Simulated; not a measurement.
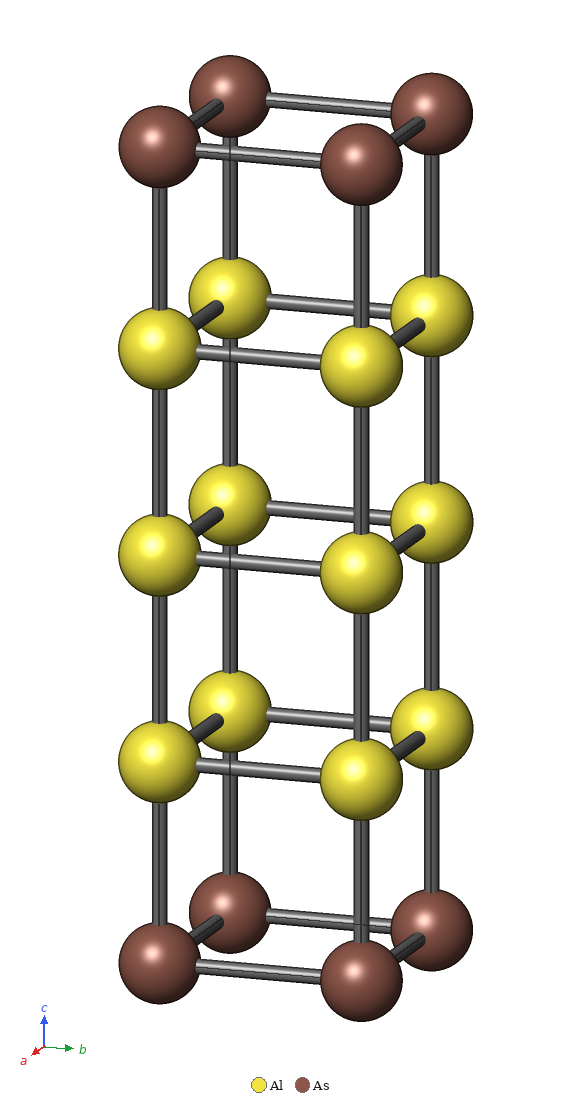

This ball-and-stick model is shown slightly off an axis. The edges of the conventional unit cell are marked. Cell: a = 2.73 Å, b = 2.73 Å, c = 10.78 Å, α = 90.00°, β = 90.00°, γ = 90.00°.

Provenance: a random cell made by a generator, so it need not be a real form of the compound. Earlier steps of the study may have refined or changed the cell and positions. An electronic-structure calculation with the program was run on it.

What can be read from this drawing?

Chemical formula Al3As. Its lattice is primitive tetragonal, its space group P4/mmm (No. 123). The cell has 4 atoms, namely 3 Al, 1 As. The numbers of neighbours within bonding distance are Al 6 and As 6.

Run with DFT PBE, scalar-relativistic, plane waves, PAW and these settings: plane waves up to 420 eV, k-points on a 16×16×6 grid, Gaussian smearing of 0.1 eV, no spin polarisation.

Predict the gap.

No gap: in this calculation bands cross the Fermi level.

Give the Bader charge of each element.

Al +0.01 to +0.26 e; As -0.53 e.

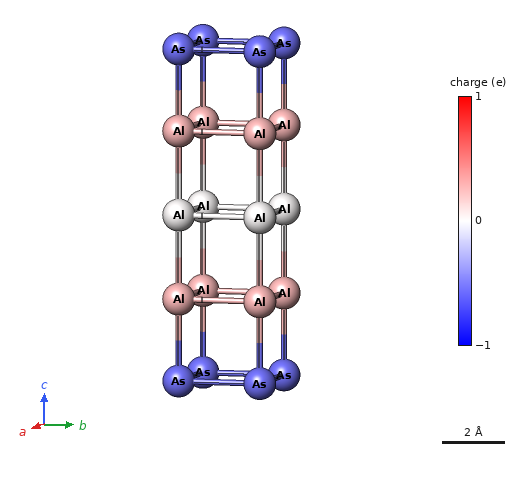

The atoms coloured by those charges. The run's cell of 4 atoms is drawn.

Can this geometry be taken as optimised?

Yes. All forces vanish to within 0.01 eV/Å. The pressure is 0.0 GPa, close to zero.

Timing: the PBE single point behind this (4 atoms in its input) took 54 s on one thread of Arm Neoverse V2, with a peak memory of 0.61 GiB. The command was `dft run input.yaml --threads 1 --pin off --max-ram 2560MiB --backend cpu --events-out ev --progress --plain --runs-dir out`. The host was shared, and the program was a development build.
